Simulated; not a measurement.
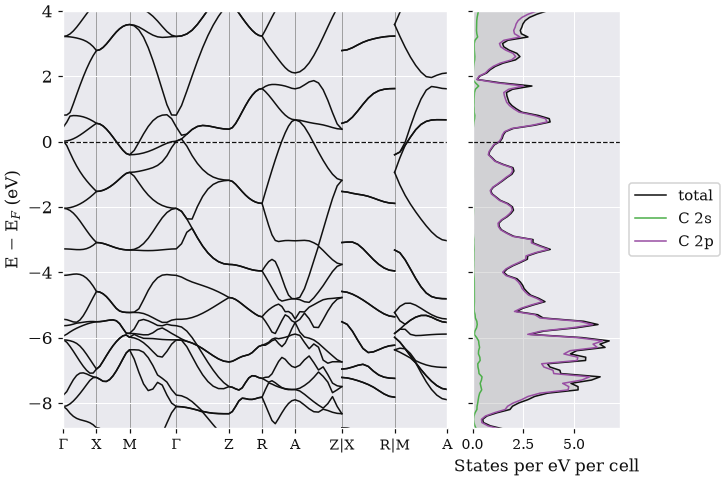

Band structure and density of states of C, space group P-4n2, 12 atoms in the cell. Computed with an electronic-structure code: DFT PBE, scalar-relativistic, plane waves, PAW, no spin polarisation, 8×8×12 k mesh, 420 eV cutoff, Gaussian smearing of 0.1 eV. Energies are counted from the Fermi level. The partial curves are projected on Löwdin-orthogonalised atomic shells.

A metal: 3 bands cross the Fermi level along this path. The last band that the electron count would fill rises to 0.67 eV above the Fermi level between M and A, leaving holes there, and the next band dips to 0.40 eV below it at M, holding electrons: an overlap of 1.07 eV. At R the nearest levels lie 1.89 eV below and 1.62 eV above the Fermi level. The density of states at the Fermi level is about 1.3 per eV and cell (mean within 0.25 eV), or 0.11 per atom.

The structure is an invented one, so it need not be a known or stable phase.

The PBE single point behind this (12 atoms in its input) took 2.6 min of wall time on one thread of Arm Neoverse V2, with a peak memory of 0.77 GiB. The host was shared, so the time is rough. The program was a development build.
